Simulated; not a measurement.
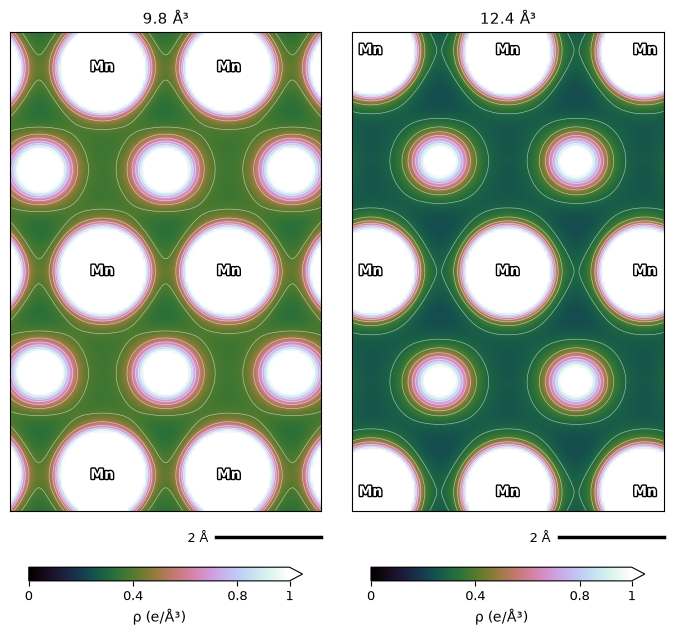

Mn. The valence charge density (pseudo) of cells scaled evenly to different volumes (given per atom above each panel), on the (100) plane of each (indices in the axes of the cell below), at one length scale and on one colour scale.

A generated structure, not necessarily the stable one; computed without spin polarisation.

Theory: DFT, BLYP, plane waves (420 eV) with PAW, scalar-relativistic.

The density is the valence pseudo-density of a PAW calculation; it isn't the true density close to the nuclei.

The largest cell:

```yaml
crystal:
  lattice:
    - [2.61399, 0.00000, 0.00000]
    - [-1.30700, 2.26379, 0.00000]
    - [0.00000, 0.00000, 8.41484]
  atoms:
    - { symbol: Mn, position: [0.00000, 0.00000, 0.00000] }
    - { symbol: Mn, position: [0.00000, 0.00000, 0.50000] }
    - { symbol: Mn, position: [0.33333, 0.66667, 0.25000] }
    - { symbol: Mn, position: [0.66667, 0.33333, 0.75000] }
```

| volume (Å³/atom) | Mn–Mn contact in the plane (Å) | ρ at its midpoint (e/Å³) | pressure (GPa) | 
| --- | --- | --- | --- |
| 9.78 | 2.412 | 0.418 | 42.6 | 
| 12.00 | 2.582 | ? | ? | 
| 12.45 | 2.614 | 0.297 | −22.1 | 

Q: What values belong in the row with question marks?

A: Over the known rows ln ρ falls by 1.69 per Å of Mn–Mn distance (the line through the two), which gives 0.314 e/Å³ at 2.582 Å; the calculation gives 0.313 e/Å³. For the pressure, a straight line in volume between the neighbouring rows gives −11.2 GPa; the calculation gives −16.3, lower because pressure rises ever faster on compression.

Cost: 3 timed runs behind this (BLYP equation of state; inputs of 4 atoms) took 6.5 to 7.7 s of wall time each, on 2 threads (processor not recorded). The program was a development build.
